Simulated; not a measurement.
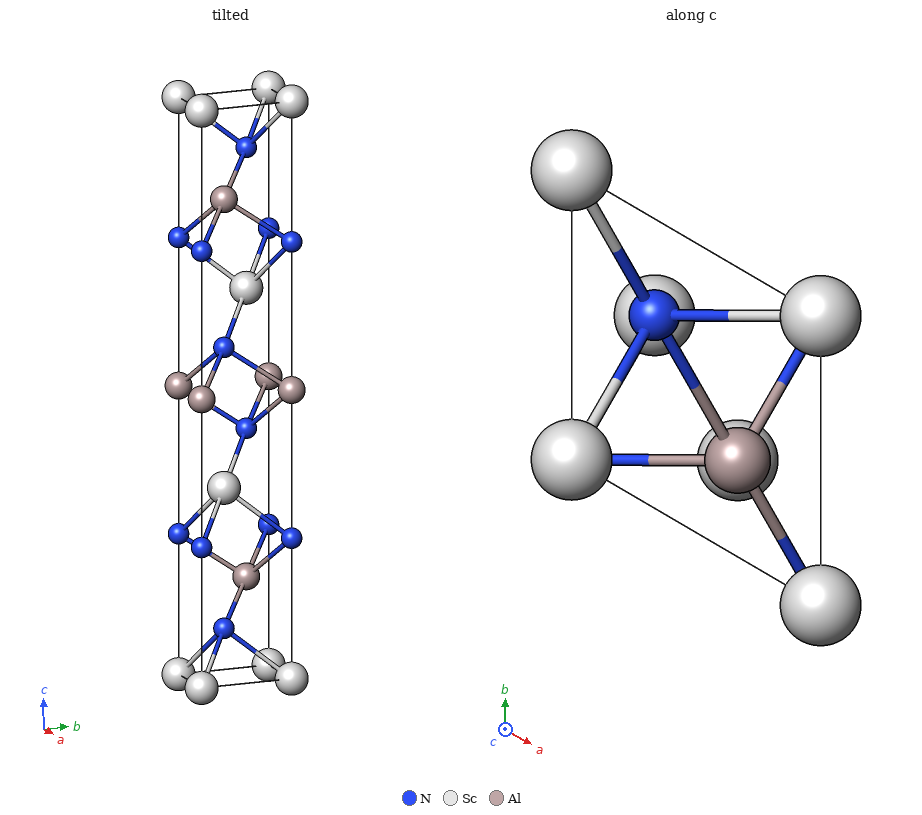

A ball-and-stick picture of a crystal structure, seen slightly off an axis and along the c axis. The drawn cell (a repeat of the simulation cell) is outlined; an atom on or near a face, edge or corner is repeated at each equivalent position.

ScAlN2, a = 3.037 Å, b = 3.047 Å, c = 14.746 Å, α = 90.00°, β = 90.00°, γ = 120.33°. Strictly the space group is P-1 (No. 2, within 0.01 Å). It is a distorted form of a rhombohedral (trigonal R) structure, space group R-3m (No. 166) within 0.25 Å: α-NaFeO₂ type. The initial geometry was a structure type filled with these elements by a generator (whether the compound takes this form wasn't checked). The cell was then strained or its atoms displaced on purpose. A calculation with the program used it as input.

This one geometry was computed with an electronic-structure code (DFT, plane waves, PAW) at three levels of theory: PBE, HSE06 and r2SCAN. It was relaxed with r2SCAN and then strained.

> Which level gives the highest pressure at this volume, and what does that say about its equilibrium volume?

Highest: PBE (3.7 GPa), which points to the largest equilibrium volume. Lowest, with the smallest volume: HSE06 (-1.6 GPa). Levels within 0.5 GPa of each other can't be told apart.

> How does the band gap change with the level of theory?

PBE: a gap of 0.75 eV, indirect; r2SCAN: a gap of 1.17 eV, indirect; HSE06: a gap of 1.90 eV, indirect.

> Collect the results in a table.

| level | cutoff (eV) | k-mesh of the run's cell | gap (eV) | pressure (GPa) |
| --- | --- | --- | --- | --- |
| PBE | 420 | 10×10×10 | 0.75 | 3.7 |
| HSE06 | 420 | 6×6×6 | 1.90 | -1.6 |
| r2SCAN | 500 | 10×10×10 | 1.17 | 0.0 |

Gaps are taken on the k-mesh or band path of each run.

Wall-clock times with 4 atoms in the input: PBE single point, 6 s; r2SCAN single point, 13 s; HSE06 single point, 1.7 min. They ran on 4 threads (processor not recorded). This isn't a like-for-like benchmark. The program was a development build.
